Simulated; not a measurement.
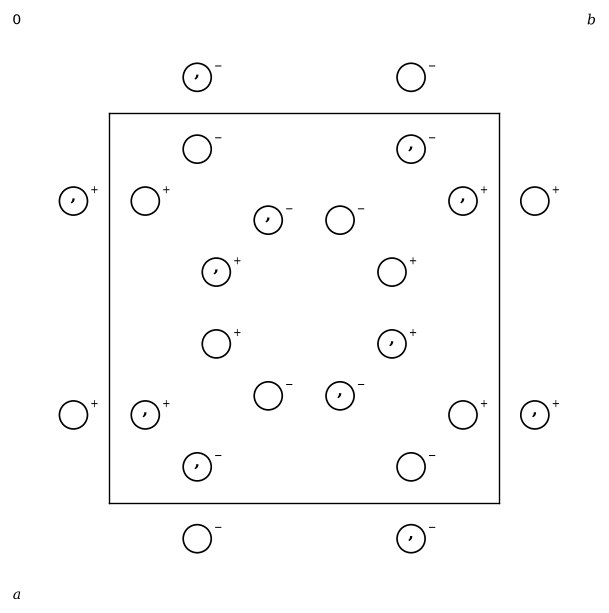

General positions of a space group, projected down c, computed from the operations of a computed or model structure of composition LuP, which need not be its known form.

A circle is a general position, a comma marks the mirror image, + and − with a fraction give the height (along the projection axis: ½+ is ½ plus the coordinate, − is its negative), and a split circle stands for two positions above each other.

Question: Give the Hermann–Mauguin symbol and number.

Answer: P4/nmm (No. 129, origin choice 1); primitive tetragonal, point group 4/mmm, 16 general positions a cell.

Question: Write the general positions (in any order).

Answer: x, y, z; −y+1/2, x+1/2, z; −x, −y, z; y+1/2, −x+1/2, z; x+1/2, −y+1/2, −z; −y, −x, −z; −x+1/2, y+1/2, −z; y, x, −z; −x+1/2, −y+1/2, −z; y, −x, −z; x+1/2, y+1/2, −z; −y, x, −z; −x, y, z; y+1/2, x+1/2, z; x, −y, z; −y+1/2, −x+1/2, z

Run time: the PBEsol cell relaxation behind this (4 atoms in its input) took 3.9 min (wall time) on 4 threads (processor not recorded). The program was a development build.
